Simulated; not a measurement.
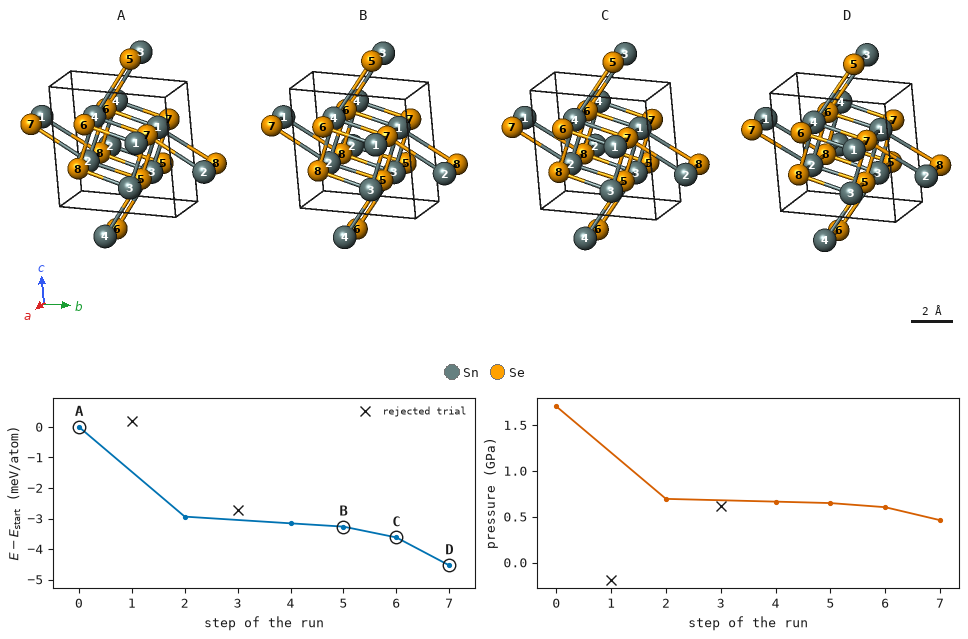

Frames of a relaxation of crystalline SnSe (a generated structure, set up in P1), marked on the history of the run. The picture is a ball-and-stick view of the cell of the calculation, seen slightly off an axis.

Theory: DFT PBE, scalar-relativistic, plane waves, PAW.

The input:
```yaml
crystal:
  lattice:
    - [6.0606387373, -0.0163014139, -0.0113474309]
    - [2.982450215, 6.3092801313, 0.0148490566]
    - [2.9919284201, -0.0277187133, 6.3119003978]
  atoms:
    - { symbol: Sn, position: [0.3089285985, 0.7755077933, 0.6390732941] }
    - { symbol: Sn, position: [0.7172248422, 0.2242901422, 0.3608786396] }
    - { symbol: Sn, position: [0.0810315386, 0.6391358523, 0.2243513787] }
    - { symbol: Sn, position: [0.9450366097, 0.3609306611, 0.7755797391] }
    - { symbol: Se, position: [0.5534411675, 0.6379564362, 0.2282690719] }
    - { symbol: Se, position: [0.4204215117, 0.3620810069, 0.7718568387] }
    - { symbol: Se, position: [0.7861641464, 0.7718504884, 0.63788883] }
    - { symbol: Se, position: [0.1877515854, 0.2282486197, 0.3621022078] }
basis:
  ecutwfc: 420
kpoints:
  mp_grid: { grid: [6, 4, 4] }
hamiltonian:
  xc: pbe
scf:
  occupations: { method: gaussian, width: 0.02 }
output:
  forces: true
  stress: true
  eigenvalues: true
  write_density: true
  write_potential: true
  elf: true
  volumetric_format: npy
relax:
  adjacent_minimum: "off"
  f_tol: 0.01
  max_steps: 30
  cell: { stress_tol: 0.1, fix: [volume] }
```

Run as
```bash
dft run input.yaml --threads 4 --pin off --max-ram 8192MiB --backend cpu --events-out ev --progress --plain --runs-dir out
```

Question: Describe the path.

Answer: The run was cut off at its time limit before it had confirmed the relaxation, so the last structure need not be the relaxed one. After 5 accepted moves (7 points after the start) the energy has fallen by 4.5 meV per atom. Largest force component: 0.18 eV/Å at the start, 0.044 eV/Å at the end. Pressure: 1.70 GPa at the start and 0.46 GPa at the end. The line search rejected the trial steps at points 1, 3 of the run, counted from 0. Se7 moves most relative to the cell: 0.28 Å along +a. Largest moves by element: Se 0.28 Å, Sn 0.24 Å. The drawn cell changes at constant volume: a 6.061 → 6.081 Å (+0.3 %), b 6.979 → 6.782 Å (−2.8 %), c 6.985 → 6.776 Å (−3.0 %), α 79.5° → 81.4°, β 64.7° → 68.3°, γ 64.9° → 68.7°. Near-neighbour distances that change, for instance: Sn1–Se7 2.878 → 3.113 Å, Sn1–Se7 (another image) 3.183 → 2.968 Å, Sn4–Se6 2.874 → 2.986 Å, Sn4–Se5 3.359 → 3.470 Å. Among the angles between lasting bonds that change: Se5–Sn1–Se7 92.9° → 88.1°, Sn1–Se5–Sn3 93.6° → 88.9°, Sn1–Se5–Sn3 87.2° → 91.7°. The space group stays P1 (No. 1). From step 0 to 5: Se7 moves most (0.11 Å), energy −3.3 meV per atom. From step 5 to 6: Sn2 moves most (0.07 Å), energy −0.4 meV per atom. From step 6 to 7: Se7 moves most (0.11 Å), energy −0.9 meV per atom.

| step | E − E(0), meV/atom | largest force component, eV/Å | pressure, GPa | note |
| --- | --- | --- | --- | --- |
| 0 | 0.00 | 0.1815 | 1.70 |  |
| 1 | 0.20 | 0.2029 | -0.19 | rejected |
| 2 | -2.94 | 0.0177 | 0.69 |  |
| 3 | -2.72 | 0.0737 | 0.61 | rejected |
| 4 | -3.16 | 0.0100 | 0.66 |  |
| 5 | -3.27 | 0.0227 | 0.65 |  |
| 6 | -3.62 | 0.0296 | 0.60 |  |
| 7 | -4.54 | 0.0436 | 0.46 |  |

The PBE fixed-volume relaxation behind this (8 atoms in its input) was stopped at its time limit after 3.9 min of wall time on 4 threads of Arm Neoverse V2, with a peak memory of 1.1 GiB. The host was shared, so the time is rough. The program was a development build.
